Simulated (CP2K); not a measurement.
The calculation's input:

```
&GLOBAL
  PROJECT nb_workfunction
  RUN_TYPE ENERGY_FORCE
  PRINT_LEVEL LOW
&END GLOBAL
&FORCE_EVAL
  METHOD QS
  &DFT
    BASIS_SET_FILE_NAME BASIS_MOLOPT_UZH
    POTENTIAL_FILE_NAME POTENTIAL_UZH
    &MGRID
      CUTOFF 450
      REL_CUTOFF 60
      NGRIDS 4
    &END MGRID
    &QS
      METHOD GPW
      EPS_DEFAULT 1.0E-10
    &END QS
    &KPOINTS
      SCHEME MONKHORST-PACK 10 10 1
      GAMMA_CENTERED T
      SYMMETRY T
      SYMMETRY_BACKEND SPGLIB
    &END KPOINTS
    &SCF
      SCF_GUESS ATOMIC
      EPS_SCF 1.0E-6
      MAX_SCF 100
      ADDED_MOS 11
      CHOLESKY OFF
      EPS_EIGVAL 1.0E-7
      &DIAGONALIZATION ON
        ALGORITHM STANDARD
      &END DIAGONALIZATION
      &MIXING ON
        METHOD BROYDEN_MIXING
        ALPHA 0.2
        BETA 1.5
        NBUFFER 8
      &END MIXING
      &SMEAR ON
        METHOD FERMI_DIRAC
        ELECTRONIC_TEMPERATURE [K] 580.226
      &END SMEAR
    &END SCF
    &XC
      &XC_FUNCTIONAL
        &GGA_X_PBE
        &END GGA_X_PBE
        &GGA_C_PBE
        &END GGA_C_PBE
      &END XC_FUNCTIONAL
    &END XC
    &PRINT
      &KPOINTS ON
      &END KPOINTS
      &MULLIKEN ON
      &END MULLIKEN
      &MO ON
        ENERGIES T
        OCCUPATION_NUMBERS T
        &EACH
          QS_SCF 0
        &END EACH
        ADD_LAST NUMERIC
      &END MO
      &LOWDIN ON
      &END LOWDIN
      &HIRSHFELD ON
        SHAPE_FUNCTION DENSITY
      &END HIRSHFELD
      &E_DENSITY_CUBE ON
        STRIDE 1
      &END E_DENSITY_CUBE
      &V_HARTREE_CUBE ON
        STRIDE 1
      &END V_HARTREE_CUBE
      &ELF_CUBE ON
        STRIDE 1
      &END ELF_CUBE
    &END PRINT
  &END DFT
  &SUBSYS
    &CELL
      A 2.5586800000 0.0000000000 0.0000000000
      B 0.0000000000 2.5586100000 0.0000000000
      C 0.0000000000 0.0000000000 23.8000000000
      PERIODIC XYZ
    &END CELL
    &COORD
      SCALED
      Nb  0.0000000000 0.5000000000 0.2941200000
    &END COORD
    &KIND Nb
      BASIS_SET TZVP-MOLOPT-PBE-GTH-q13
      POTENTIAL GTH-PBE-q13
    &END KIND
    &PRINT
      &ATOMIC_COORDINATES ON
      &END ATOMIC_COORDINATES
      &CELL ON
      &END CELL
    &END PRINT
  &END SUBSYS
  &PRINT
    &FORCES ON
    &END FORCES
  &END PRINT
&END FORCE_EVAL
```

Run with:

```sh
OMP_NUM_THREADS=2 cp2k.psmp -i nb_workfunction.inp -o nb_workfunction.out
```

Computed with Kohn-Sham DFT of a periodic cell, PBE, GTH-PBE with UZH-TZVP basis (CP2K 2026.2).

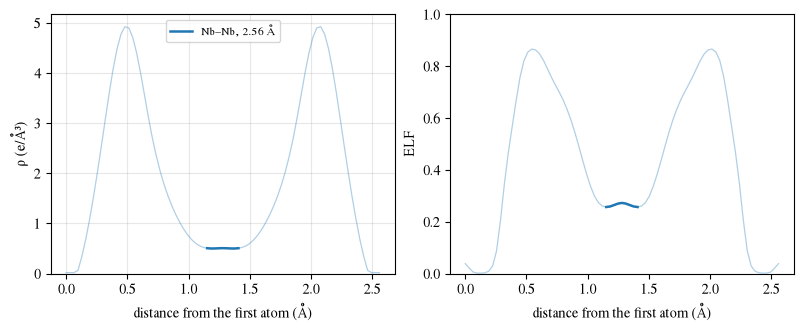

Nb. Valence charge density (pseudo) and ELF along straight lines between neighbouring atoms. Thin, pale parts lie inside the atomic spheres.

Core electrons are replaced by pseudopotentials, and the valence fields are smoothed inside the atomic spheres.

What can be read from the curves?

Answer. Nb–Nb (2.56 Å): ρ at the midpoint is about 0.51 e/Å³; the ELF is about 0.25 at the midpoint; no shared electron pair shows on this line.

The CP2K run behind this took 13 s of wall time on 2 threads of Arm Neoverse V2. The host was shared with other jobs.
